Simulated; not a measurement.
Ir (Fd-3m, No. 227): the input geometry of a calculation; the starting structure was generated, so it need not be a known form of this composition.

```cif
data_structure
_symmetry_space_group_name_H-M 'Fd-3m:1'
_symmetry_Int_Tables_number 227
_cell_length_a 5.5271
_cell_length_b 5.5271
_cell_length_c 5.5271
_cell_angle_alpha 90.000
_cell_angle_beta 90.000
_cell_angle_gamma 90.000
_cell_volume 168.85
loop_
_atom_site_label
_atom_site_type_symbol
_atom_site_symmetry_multiplicity
_atom_site_Wyckoff_symbol
_atom_site_fract_x
_atom_site_fract_y
_atom_site_fract_z
_atom_site_occupancy
Ir1 Ir 8 b 0.25000 0.25000 0.75000 1
```

What will a dark-field STEM-like image along [211] show? Simulation: incoherent imaging, intensity Z^1.8 per atom, probe width 0.50 Å, thin sample. The probe carries 15 % of its weight in a tail 2.5 times as wide. A slight drift and the speckle of an amorphous layer were added.

Answer. The columns repeat on a rectangular net of 1.95 × 3.19 Å (plane group p2mm). All columns are alike (Ir). The shortest distance between visible columns is 0.80 Å in projection. Along the beam the structure repeats every 6.77 Å (by the cell; the image doesn't show it).

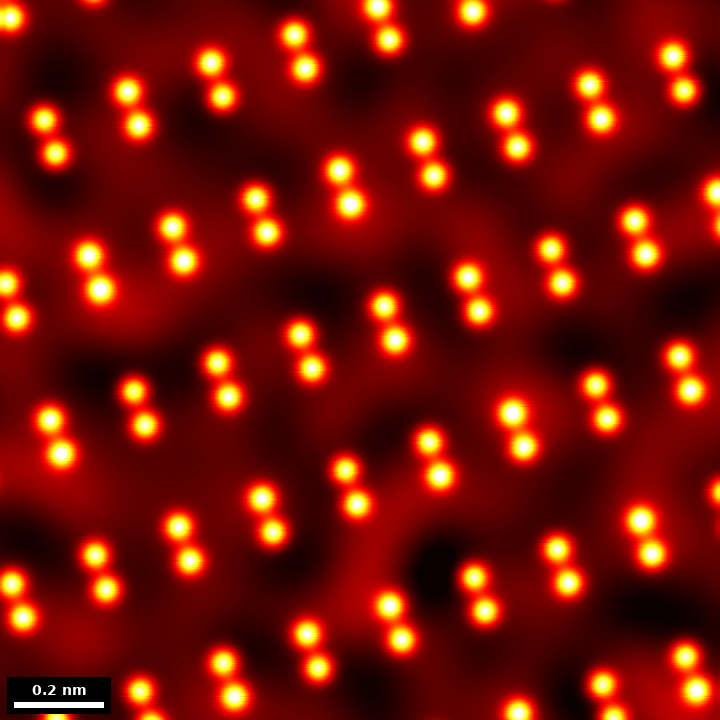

The simulated image.

The run behind this (2 atoms in its input) took 18 s (wall time) on one thread of Intel Xeon Platinum 8259CL (Skylake/Cascade Lake). Command: `dft run input.yaml --threads 1 --pin off --max-ram 3584MiB --backend cpu --events-out ev --progress --plain --runs-dir out`. The host was shared with other jobs. The program was a development build.
